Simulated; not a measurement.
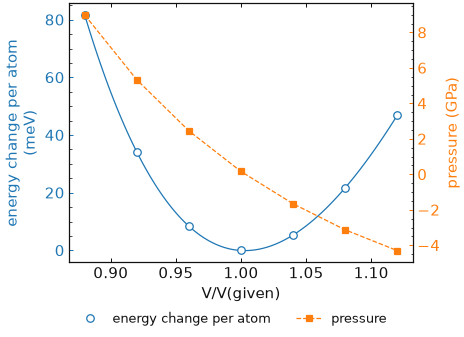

Computed with an electronic-structure code: plane-wave DFT, scalar-relativistic PAW made under PBE with cores redone for the functional, no dispersion; the given relaxed cell is scaled uniformly, energy at zero smearing counts from the unscaled cell, pressure at the given Fermi-Dirac smearing is positive in compression. Level: r2SCAN, no spin polarisation.

- wave cutoff: 500 eV
- smearing width: 0.1 eV
- k mesh: 12×12×4

Cell as given: a = 3.357 Å, b = 3.357 Å, c = 11.121 Å, α = 90.00°, β = 90.00°, γ = 120.00°; 4 atoms.

Energy change per atom and pressure against V/V(given) for Sn, space group P6_3/mmc (No. 194).

V(given) is 27.14 Å³/atom.

A third-order Birch–Murnaghan fit gives V0 = 27.22 Å³/atom, B0 = 50 GPa and B′ = 4.7. The energy change per atom is 81.61 meV at V/V(given) 0.88 and 46.89 meV at 1.12; the lowest computed point is at V/V(given) 1.00 (0.00 meV). The pressure falls from 8.98 GPa at V/V(given) 0.88 to −4.30 GPa at 1.12, and changes sign near 1.00.

Time and hardware: 7 timed runs behind this (r2SCAN equation of state; inputs of 4 atoms) needed 27 to 50 s of wall time each (median 36 s), on one thread of Intel Xeon Platinum 8259CL (Skylake/Cascade Lake). The hosts were shared with other jobs. The program was a development build.
